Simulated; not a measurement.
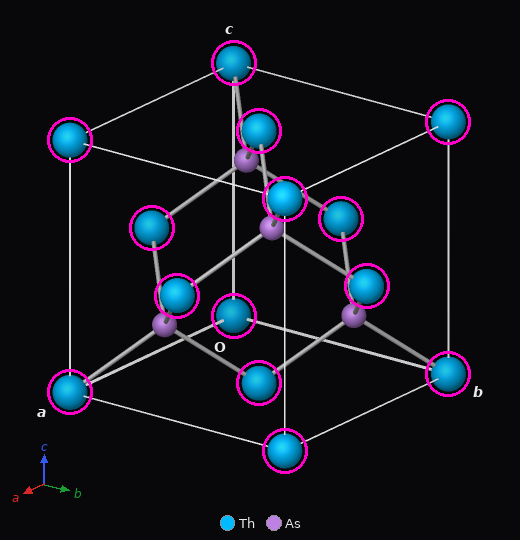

Crystal: ThAs, the input geometry of an electronic-structure calculation (not necessarily at equilibrium); the starting structure was generated, so it need not be a known form of this composition. One unit cell; the ringed atoms, with their copies on corners, edges and faces, form one crystallographic orbit. Geometry calculated from the standardised cell; symmetry tolerance 0.002 Å.

a = 6.800 Å, b = 6.800 Å, c = 6.800 Å, α = 90.00°, β = 90.00°, γ = 90.00°; space group F-43m, No. 216.

Q: Which Wyckoff position do the ringed atoms fill?

A: Th on 4a, site symmetry -43m: 96 operations a cell over 24 that keep the site give 4 atoms, with 0 free parameters.

Q: List their coordinates.

A: (0, 0, 0); (0, 1/2, 1/2); (1/2, 0, 1/2); (1/2, 1/2, 0).

The PBE single point behind this (2 atoms in its input) needed 7.2 s of wall time on 2 threads (processor not recorded). The program was a development build.
